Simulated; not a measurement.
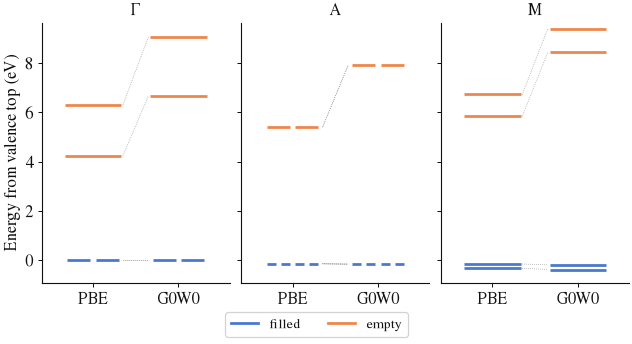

Levels at Γ, A and M in PBE and in G0W0, each set counted from its own valence top. Degenerate partners of corrected states are drawn at the same energy.

System: NiAs-type RbBr, space group P6_3/mmc (No. 194), 4 atoms in the cell, relaxed with r2SCAN; a = 4.771 Å, c = 8.410 Å (hexagonal axes). Starting point: PBE, built-in PAW set, no spin polarisation, no spin-orbit coupling, 6×6×2 k mesh, 420 eV cutoff, fixed occupations. Many-body step: G0W0 with empty bands 494, screening cutoff 120 eV and frequency treatment contour deformation.

By how much does the gap open?

Answer. Over the k points that were corrected, the smallest gap goes from 4.24 eV in PBE (direct at Γ) to 6.68 eV in G0W0 (direct at Γ), a change of +2.44 eV (+58 %).

What are the quasiparticle weights at the band edges?

Answer. The quasiparticle weight (renormalisation factor) lies between 0.80 and 0.86 for the top filled and first empty levels.

Is the correction a rigid shift of the empty levels?

Answer. Counted from the valence top, the lowest empty level moves by +2.44 eV at Γ, +2.52 eV at A and +2.61 eV at M; over the 14 points that were corrected the shifts run from +2.44 to +2.63 eV: a spread of 0.19 eV on a mean of 2.57 eV, so one scissor shift describes this level well.

```csv
k point,PBE direct gap (eV),G0W0 direct gap (eV)
Γ,4.24,6.68
A,5.54,8.07
M,6.00,8.63
```

Spin-orbit coupling is left out, which matters for Br. The usual form of RbBr is rocksalt. Bands, cutoffs and mesh are finite, so these values aren't at the basis limit.

Cost: the run behind this (4 atoms in its input) took 12 min on 2 threads of Arm Neoverse V2, with a peak memory of 1.4 GiB. Command: `dft run input.yaml --threads 2 --pin off --max-ram 2211MiB --backend cpu --events-out ev --progress --plain --runs-dir out`. The host was shared, and the program was a development build.
